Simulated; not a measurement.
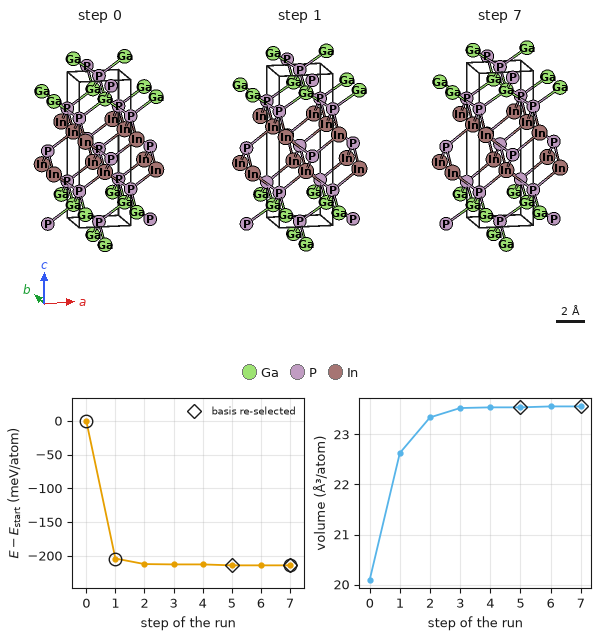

Frames of a relaxation of a crystal of InGaP2 (a generated structure, set up in P-4m2), marked on the history of the run. A ball-and-stick model of the cell of the calculation, seen slightly off an axis.

These are results of DFT, PBE, plane waves, PAW, not measurements. (plane-wave cutoff 420 eV; k-point mesh 6 × 6 × 2; occupations fermi dirac; smearing width 0.02 eV; no spin polarisation; cell and atoms relaxed; force threshold 0.005 eV/Å)

> What happens along the run?

The energy falls by 214 meV per atom in 5 accepted moves (7 points after the start). The largest force component goes from 2.3 to 0.00048 eV/Å. Pressure: 16.88 GPa at the start and 0.00 GPa at the end. The SCF was repeated twice at an unchanged geometry on a basis and grid sized afresh for the cell, which shifted the energy by 1.4 meV per atom at most. The largest moves relative to the cell, 0.23 Å, are those of P atoms. Largest moves by element: P 0.23 Å, In 0.11 Å, Ga 0.11 Å. Cell: a = b 3.845 → 4.045 Å (+5.2 %), c 10.875 → 11.519 Å (+5.9 %). Volume +17.2 %. Some distances before and after: In–P 2.354 → 2.555 Å, Ga–P 2.354 → 2.421 Å. Bond angles that change, for instance: In–P–In 109.5° → 104.7°, P–In–P 109.5° → 105.1°, Ga–P–Ga 109.5° → 113.8°. The space group stays P-4m2 (No. 115). Energy changes below include the shifts from bases selected anew. From step 0 to 1: P atoms move most (0.20 Å), volume +12.6 %, energy −204 meV per atom. From step 1 to 7: P atoms move most (0.02 Å), volume +4.1 %, energy −10.2 meV per atom.

```json
{"step": "0", "E − E(0), meV/atom": "0.00", "largest force component, eV/Å": "2.2510", "pressure, GPa": "16.88", "volume, Å³/atom": "20.094", "note": ""}
{"step": "1", "E − E(0), meV/atom": "-204.05", "largest force component, eV/Å": "0.1973", "pressure, GPa": "3.01", "volume, Å³/atom": "22.629", "note": ""}
{"step": "2", "E − E(0), meV/atom": "-212.32", "largest force component, eV/Å": "0.0658", "pressure, GPa": "0.61", "volume, Å³/atom": "23.341", "note": ""}
{"step": "3", "E − E(0), meV/atom": "-212.81", "largest force component, eV/Å": "0.0053", "pressure, GPa": "0.04", "volume, Å³/atom": "23.528", "note": ""}
{"step": "4", "E − E(0), meV/atom": "-212.81", "largest force component, eV/Å": "0.0004", "pressure, GPa": "0.00", "volume, Å³/atom": "23.542", "note": ""}
{"step": "5", "E − E(0), meV/atom": "-214.21", "largest force component, eV/Å": "0.0005", "pressure, GPa": "0.05", "volume, Å³/atom": "23.542", "note": "same geometry, new basis"}
{"step": "6", "E − E(0), meV/atom": "-214.21", "largest force component, eV/Å": "0.0005", "pressure, GPa": "0.00", "volume, Å³/atom": "23.560", "note": ""}
{"step": "7", "E − E(0), meV/atom": "-214.21", "largest force component, eV/Å": "0.0005", "pressure, GPa": "0.00", "volume, Å³/atom": "23.560", "note": "same geometry, new basis"}
```

Cost: the PBE relaxation behind this (8 atoms in its input) took 30 s of wall time on 4 threads of Arm Neoverse V2, with a peak memory of 0.58 GiB. The command was `dft run input.yaml --threads 4 --pin off --max-ram 6451MiB --backend cpu --events-out ev --progress --plain --runs-dir out`. The host was shared with other jobs. The program was a development build.
